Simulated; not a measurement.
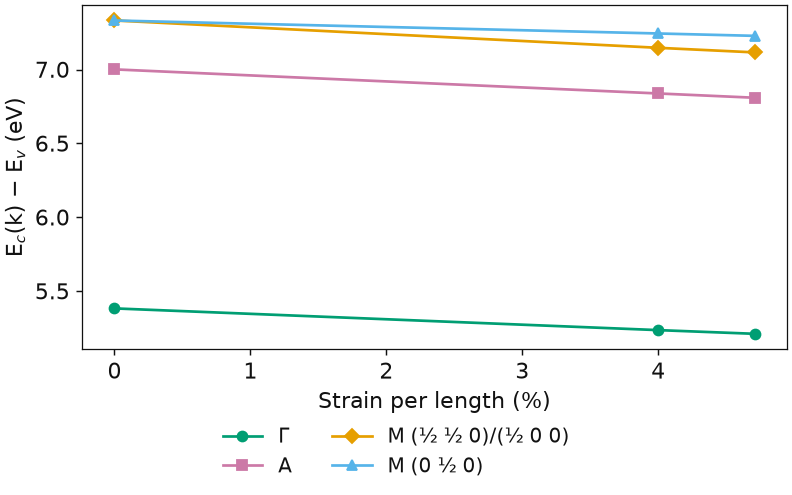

Lowest conduction level at each named k point, counted from the valence-band top at Γ.

System: KF (wurtzite type before relaxing), space group P6_3/mmc (No. 194), 4 atoms in the cell, relaxed with r2SCAN; unstrained, a = 4.485 Å, c = 5.271 Å (hexagonal axes). The cell is strained along x with the other two lengths held, and the atoms are relaxed again with r2SCAN. Points keep the names of the unstrained cell; those that the strain makes unlike carry their reduced coordinates. Computed with an electronic-structure code: PBE, built-in PAW set, no spin polarisation, no spin-orbit coupling, 6×6×6 k mesh, 420 eV cutoff.

**How does the strain split the M points of the conduction band?**

Unstrained, the M points are equivalent. At +4.71 % the lowest conduction level is 7.12 eV at M (½ ½ 0)/(½ 0 0) and 7.23 eV at M (0 ½ 0) above the valence top, a splitting of 0.11 eV, or 24 meV for each 1 % of strain on average.

**Which of these conduction levels is lowest, and does that change?**

The lowest is the one at Γ, over the whole range, so among these points the gap stays direct.

The values:
| strain | Γ (eV) | A (eV) | M (½ ½ 0)/(½ 0 0) (eV) | M (0 ½ 0) (eV) |
| --- | --- | --- | --- | --- |
| 0 % | 5.38 | 7.00 | 7.33 | 7.33 |
| +4 % | 5.24 | 6.84 | 7.15 | 7.24 |
| +4.71 % | 5.21 | 6.81 | 7.12 | 7.23 |

LDA, GGA and most meta-GGA functionals understate gaps. The usual form of KF is rocksalt.

Cost: 3 timed runs behind this (PBE single point; inputs of 4 atoms) needed 1.3 to 3.9 s of wall time each, on 4 threads of Arm Neoverse N1 or Arm Neoverse V1. Launch command of the longest: `dft run input.yaml --threads 4 --pin off --max-ram 3686MiB --backend cpu --events-out ev --progress --plain --runs-dir out`. The hosts were shared, so the times are rough. The program was a development build.
